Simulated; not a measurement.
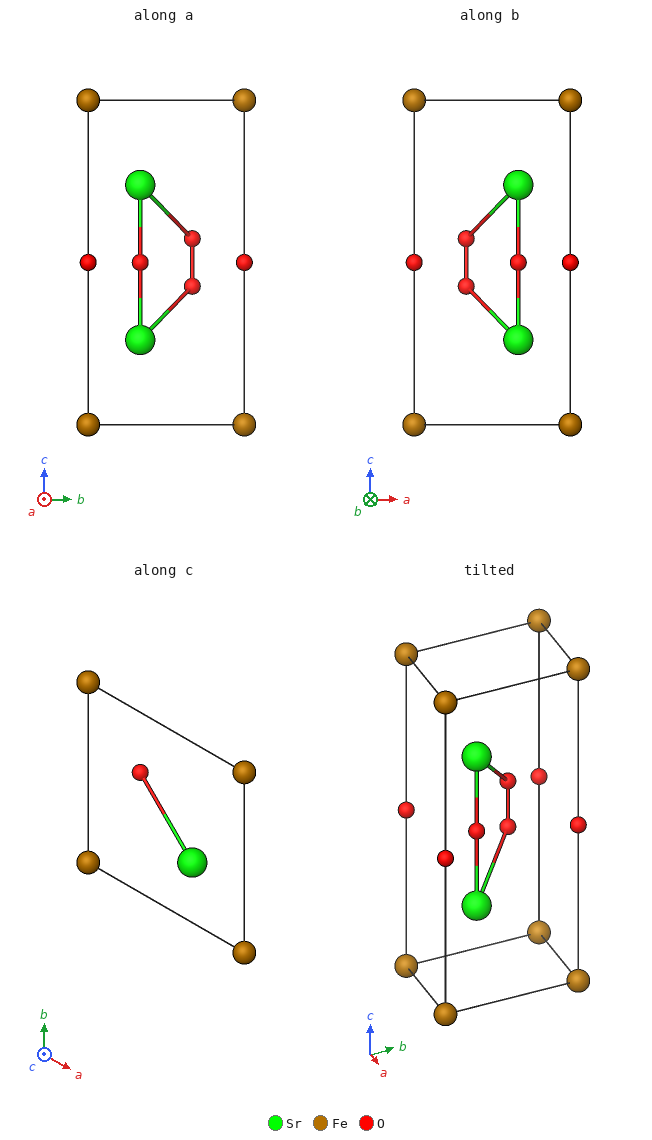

Drawn in the ball-and-stick manner and seen along the a axis, along the b axis, along the c axis and slightly off an axis. One conventional unit cell is framed, with atoms on its boundary repeated.

Lattice parameters: a = 4.780 Å, b = 4.780 Å, c = 8.597 Å, α = 90.00°, β = 90.00°, γ = 120.00°.

> Reconstruct the structure as a table of Wyckoff sites, with free fractional coordinates to two decimals.

Space group P-6m2 (No. 187).
```tsv
atom	site	x	y	z
Sr	2i	0.6667	0.3333	0.74
Fe	1a	0.00	0.00	0.00
O	1b	0.00	0.00	0.50
O	2h	0.3333	0.6667	0.57
O	1f	0.6667	0.3333	0.50
```

The cell started as a random cell made by a generator, so it need not be a real form of the compound. The final geometry of a relaxation with the program, DFT PBE, scalar-relativistic, plane waves, PAW is shown.

Cost: the PBE cell relaxation behind this (7 atoms in its input) took 15 min on one thread of Intel Xeon Gold 6455B (Sapphire Rapids), with a peak memory of 1.3 GiB. The host was shared, and the program was a development build.
